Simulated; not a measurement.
Zn33S31: several calculations on one system

**1. Relaxation**

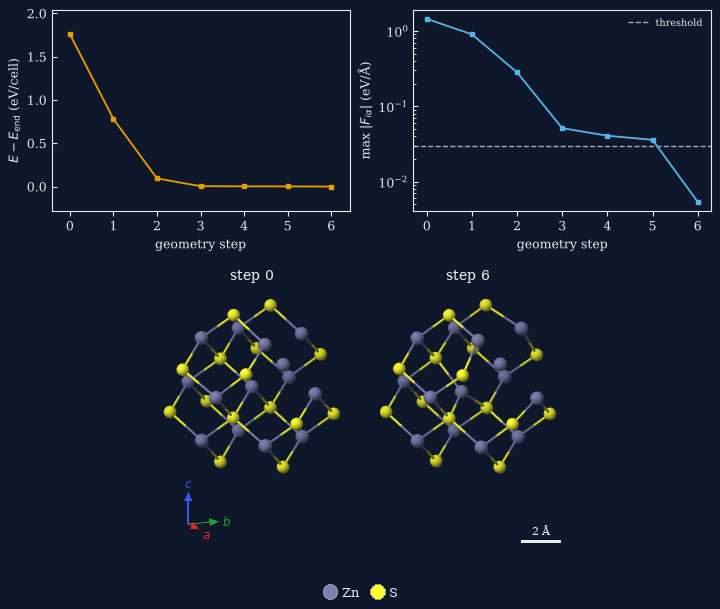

First and last geometry of a relaxation of a defect cell of composition Zn₃₃S₃₁ (cell charge +2), with the history of the run. The picture is a ball-and-stick view of the atoms within 5.0 Å of the atom that moves most (axes of the cell of the calculation (origin shifted)), seen slightly off an axis.

Theory: DFT, PBEsol, PAW, plane waves. Set-up: plane-wave cutoff 420 eV; k-point mesh 1 × 1 × 1; mesh shifted by (0.25, 0.25, 0.25); no spin polarisation; atoms relaxed in a fixed cell; force threshold 0.03 eV/Å; at most 80 steps.

Question: What do the curves and the structures tell?

Answer: It converged. The largest move is that of a Zn atom, 0.48 Å along [−1 −1 −1]. Largest moves by element: Zn 0.48 Å, S 0.07 Å. The cell stays as it was. Some distances before and after: Zn–Zn 2.294 → 2.830 Å, Zn–Zn 2.314 → 2.715 Å, Zn–Zn 2.349 → 2.716 Å, S–Zn 2.349 → 2.246 Å. Among the angles between lasting bonds that change: Zn–S–Zn 110.2° → 97.2°, Zn–S–Zn 109.2° → 97.2°, S–Zn–S 107.8° → 118.1°. Over 6 geometry steps the energy falls by 1.761 eV per cell of the calculation. Largest force component: 1.4 eV/Å at the start, 0.0054 eV/Å at the end.

```
step  E − E(0), meV/atom  largest force component, eV/Å
   0                0.00                         1.4458
   1              -15.31                         0.9024
   2              -26.04                         0.2820
   3              -27.45                         0.0513
   4              -27.47                         0.0407
   5              -27.48                         0.0359
   6              -27.52                         0.0054
```

Limits of the set-up: the cell is charged, on a uniform background, and energies carry no finite-size correction.

**2. Relaxation**

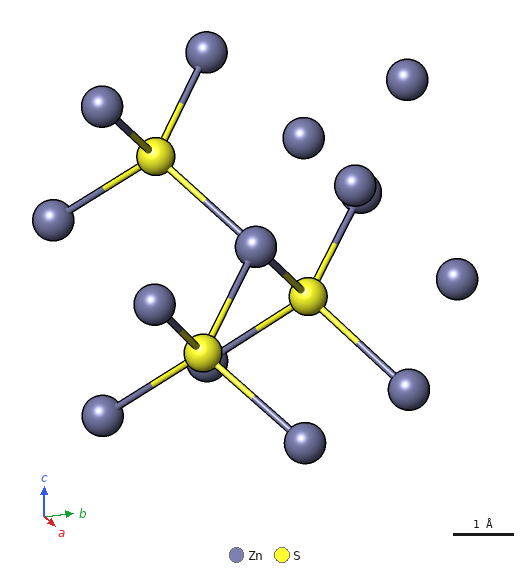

A defect cell of composition Zn33S31 (cell charge +3), before the relaxation. A ball-and-stick model of the atoms within 4.2 Å of the atom that moves most (axes of the cell of the calculation (origin shifted)), seen from a free direction.

Level of theory: DFT, PBEsol, PAW, plane waves.

Settings: plane-wave cutoff 420 eV; k-point mesh 1 × 1 × 1; mesh shifted by (0.25, 0.25, 0.25); collinear spin; atoms relaxed in a fixed cell; force threshold 0.03 eV/Å; at most 80 steps.

```
CELL_PARAMETERS angstrom
10.71254 0.00000 0.00000
0.00000 10.71254 0.00000
0.00000 0.00000 10.71254
ATOMIC_POSITIONS crystal
Zn 0.00174 0.00330 0.00095
Zn 0.99704 0.00003 0.50338
Zn 0.00223 0.50106 0.00041
Zn 0.99992 0.49990 0.49917
Zn 0.49717 0.00039 0.99802
Zn 0.50162 0.00348 0.49972
Zn 0.49845 0.49935 0.00069
Zn 0.49979 0.50007 0.50206
Zn 0.62510 0.62254 0.62511
Zn 0.24864 0.25050 0.99682
Zn 0.25041 0.24830 0.49868
Zn 0.24901 0.74996 0.99927
Zn 0.24982 0.75109 0.49913
Zn 0.74701 0.25066 0.99785
Zn 0.74992 0.25478 0.49862
Zn 0.75051 0.75201 0.00047
Zn 0.74960 0.74931 0.49655
Zn 0.24894 0.99992 0.24840
Zn 0.25094 0.00147 0.74971
Zn 0.25089 0.49943 0.24843
Zn 0.25120 0.49850 0.74901
Zn 0.75271 0.00118 0.25299
Zn 0.74510 0.00095 0.75028
Zn 0.75113 0.50026 0.25315
Zn 0.75178 0.49783 0.74787
Zn 0.00160 0.24942 0.25023
Zn 0.99981 0.25104 0.75207
Zn 0.99917 0.75265 0.24966
Zn 0.00058 0.74951 0.74834
Zn 0.49890 0.24988 0.24988
Zn 0.50196 0.24792 0.75195
Zn 0.49802 0.75067 0.24818
Zn 0.49626 0.74844 0.75010
S 0.12624 0.12610 0.12359
S 0.12433 0.12782 0.62889
S 0.12311 0.62479 0.12724
S 0.12406 0.62311 0.62448
S 0.62479 0.12395 0.12568
S 0.62184 0.12284 0.62081
S 0.62549 0.62181 0.12500
S 0.37572 0.37548 0.12052
S 0.37082 0.37752 0.62379
S 0.37724 0.87722 0.12453
S 0.37423 0.87570 0.62494
S 0.87870 0.37291 0.12875
S 0.87382 0.37121 0.62679
S 0.87235 0.87625 0.12398
S 0.87647 0.87674 0.62187
S 0.37578 0.12422 0.37517
S 0.37538 0.12582 0.87135
S 0.37250 0.62598 0.37553
S 0.37452 0.62582 0.87440
S 0.87376 0.12616 0.37412
S 0.87578 0.12736 0.87493
S 0.87301 0.62407 0.37462
S 0.87404 0.62538 0.87436
S 0.12250 0.37410 0.37702
S 0.12479 0.37663 0.87769
S 0.12554 0.87783 0.37511
S 0.12666 0.87521 0.87512
S 0.62534 0.37371 0.37558
S 0.62322 0.37649 0.87682
S 0.62672 0.87483 0.37443
S 0.62754 0.87743 0.87344
```

What does the optimiser find from here?

Answer. The energy falls by 1.749 eV per cell of the calculation in 4 geometry steps. Largest force component: 1.4 eV/Å at the start, 0.011 eV/Å at the end. Zn8 moves most: 0.47 Å along [−1 −1 −1]. Largest moves by element: Zn 0.47 Å, S 0.07 Å. The cell doesn't change. Some distances before and after: Zn8–Zn9 2.294 → 2.809 Å, Zn9–Zn25 2.314 → 2.719 Å, Zn9–Zn17 2.349 → 2.726 Å, Zn8–S51 2.349 → 2.248 Å. Among the angles between lasting bonds that change: Zn8–S42–Zn11 110.2° → 97.6°, Zn8–S51–Zn20 109.2° → 97.6°, S42–Zn8–S51 107.8° → 117.9°.

After the run, drawn alike:

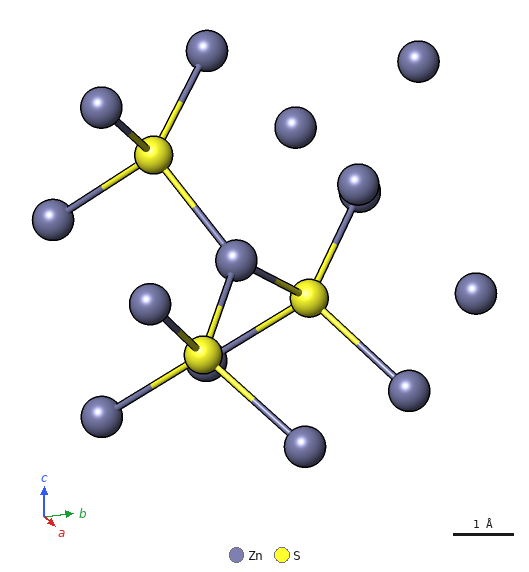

Limits of the set-up: the cell is charged, on a uniform background, and energies carry no finite-size correction.

**3. Defect**

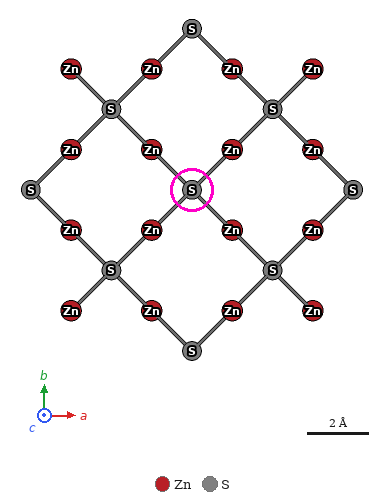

Perfect ZnS. The picture is a ball-and-stick view of the atoms within 6.0 Å of one point, in a slice 3.4 Å thick across the line of sight, seen along the c axis.

The calculation used an electronic-structure code, DFT, PBEsol, PAW, plane waves. Settings: plane-wave cutoff 420 eV; k-point mesh 1 × 1 × 1; mesh shifted by (0.25, 0.25, 0.25); collinear spin. Fermi-Dirac smearing of 0.01 eV. A uniform background neutralises the charged cell. The axes drawn are those of the host's conventional cell.

A sulfur atom is replaced by zinc at the ringed place, in charge state +1. The supercell has 64 sites, and the atoms are relaxed at the host's cell.

How do the neighbours respond?

Answer. In the host the S atom has 4 Zn at 2.32 Å; the Zn atom ends with 4 Zn at 2.41 to 2.66 Å. Of the host's atoms, a zinc atom moves furthest from its site, by 0.28 Å. The Zn atom itself moves about 0.14 Å from where it was put, the exact value depending on how a shift of the host is counted. The cell's net moment is 1.00 μB.

The relaxed defect, seen from the same direction:

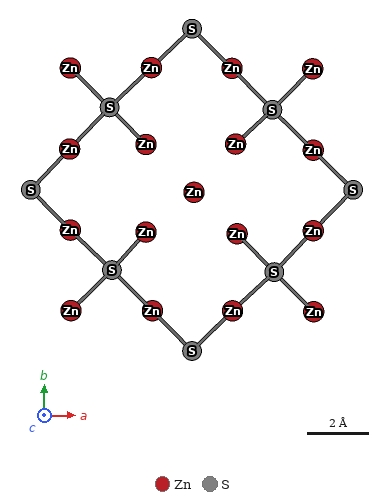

Limits of the set-up: the cell is charged, on a uniform background, and energies carry no finite-size correction.

Timing: 3 timed runs behind this (PBEsol relaxation; inputs of 64 atoms) took 7.7 to 10 s of wall time each, on one NVIDIA GB300 GPU, with 8 threads of Arm Neoverse V2. Launch command: `dft run in.yaml --threads 8 --pin off --max-ram 118750MiB --runs-dir r --events-out ev --progress --plain --backend cuda --devices 0,`. The machines were shared, so the times are rough. The program was a development build.
